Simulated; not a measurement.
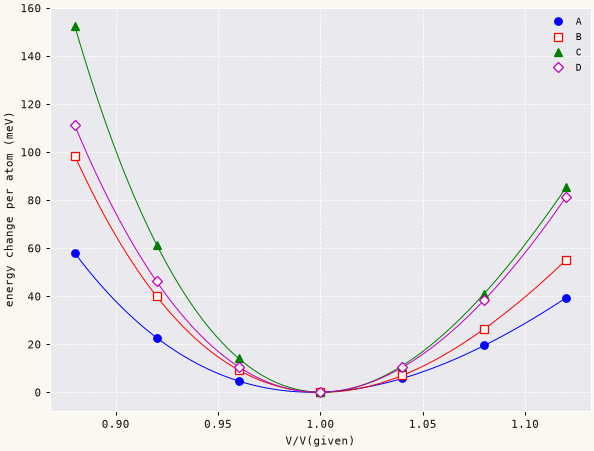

The plot gives the computed energy change per atom against V/V(given), with one curve for each element, for Ag, Au, Zn and Zr (all in space group Fm-3m (No. 225)). The labels are replaced by letters.

Calculation: plane-wave DFT, scalar-relativistic PAW made under PBE with cores redone for the functional, no dispersion; the given relaxed cell is scaled uniformly, energy at zero smearing counts from the unscaled cell, pressure at the given Fermi-Dirac smearing is positive in compression. Level: PBE, no spin polarisation.

- wave cutoff: 420 eV
- smearing width: 0.1 eV

Which letter stands for which compound?

Answer. A: Zn; B: Ag; C: Au; D: Zr.

Timing: 28 timed runs behind this (PBE equation of state) took 1.4 to 6.9 s of wall time each (median 4.7 s), on one thread (processor not recorded). The program was a development build.
